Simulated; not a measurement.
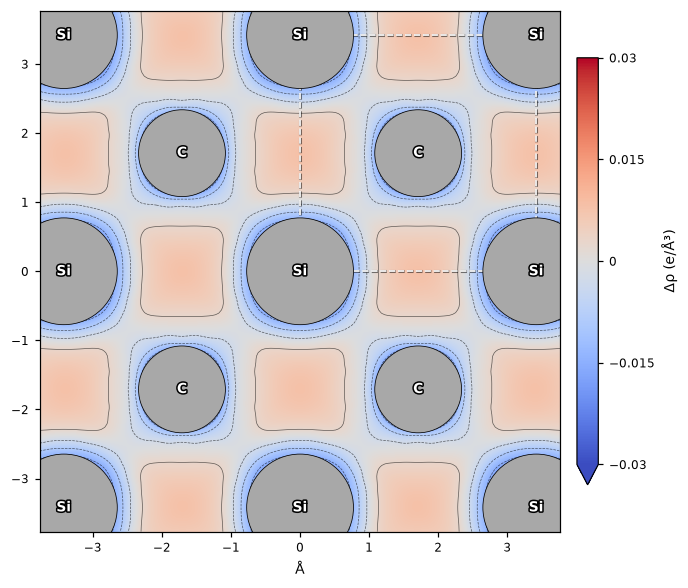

SiC. Difference of the valence pseudo-densities of two functionals at the same geometry, on the (110) plane of the calculation cell: one of BLYP and REVPBE less the other.

Space group Fm-3m; a generated structure, not necessarily the stable one.

Both computed with an electronic-structure code (plane waves, PAW), on the same k-point mesh. Grey discs cover the atomic cores.

Question: Which was subtracted from which, and what does the map show?

Answer: It is REVPBE less BLYP. Against BLYP, REVPBE gives less density around Si (−0.006 e/Å³ on average at 0.9 Å from the nucleus) and more density in the space between the atoms (+0.006 e/Å³ on average).

Of two timed runs behind this (inputs of 2 atoms), the shorter took 0.89 s of wall time and the longer 0.95 s, on 2 threads of Arm Neoverse V2. The hosts were shared, and the program was a development build.
